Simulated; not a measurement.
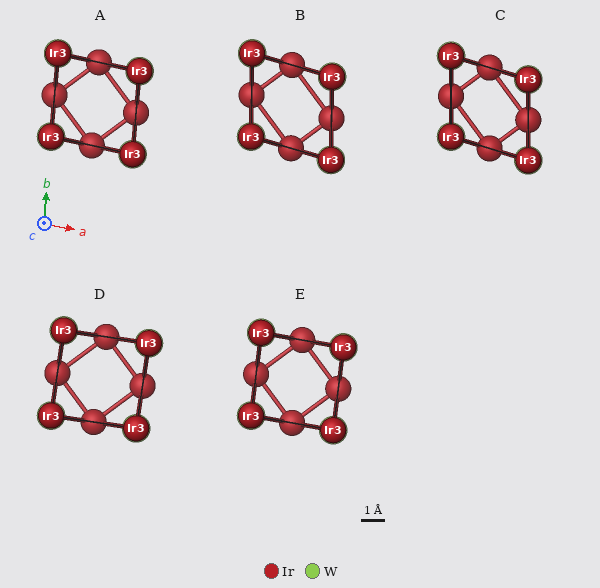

5 geometries from one relaxation of crystalline Ir3W (a generated structure, set up in Cmm2) (coarse preliminary run), in shuffled order. The picture is a ball-and-stick view of the cell of the calculation, seen along the c axis.

Level of theory: DFT PBE, scalar-relativistic, plane waves, PAW. Settings: plane-wave cutoff 420 eV; k-point mesh 6 × 6 × 4; occupations gaussian; smearing width 0.1 eV; no spin polarisation; cell and atoms relaxed; force threshold 0.04 eV/Å; at most 70 steps.

> Order the frames from highest to lowest energy.

C, B, A, E, D. They are steps 0, 1, 3, 4, 13, at +2029 meV per atom, +839 meV per atom, +145 meV per atom, +57.9 meV per atom relative to the last. The largest move relative to the cell is that of an Ir atom, 0.26 Å along +c. By element the largest moves are Ir 0.26 Å, W 0.17 Å. Cell: a = b 3.624 → 3.861 Å (+6.5 %), c 5.714 → 5.794 Å (+1.4 %), γ 107.1° → 90.0°. Volume +20.4 %. Near-neighbour distances that change, for instance: Ir–Ir 2.154 → 2.730 Å, Ir–Ir 2.250 → 2.664 Å, Ir–Ir 2.915 → 2.730 Å, Ir–W 2.673 → 2.507 Å. Among the angles between lasting bonds that change: Ir–Ir–Ir 80.7° → 61.6°, Ir–W–Ir 85.4° → 100.7°, Ir–Ir–Ir 107.3° → 92.9°. The space group (tolerance 0.01 Å) goes from Cmm2 (No. 35) to P4mm (No. 99). After 10 accepted moves (13 points after the start) the energy has fallen by 2029 meV per atom. The largest force component goes from 16 to 0.012 eV/Å. Pressure: 80.17 GPa at the start and −0.03 GPa at the end. The line search rejected the trial step at point 6 of the run, counted from 0. At 2 points the geometry stayed and the basis and grid were re-selected for the new cell (energy shift of 30.9 meV per atom at most each time).

Timing: the PBE cell relaxation behind this (4 atoms in its input) took 38 s of wall time on 4 threads of Intel Xeon Platinum 8259CL (Skylake/Cascade Lake), with a peak memory of 0.5 GiB. Command: `dft run input.yaml --threads 4 --pin off --max-ram 8192MiB --backend cpu --events-out ev --progress --plain --runs-dir out`. The host was shared, and the program was a development build.
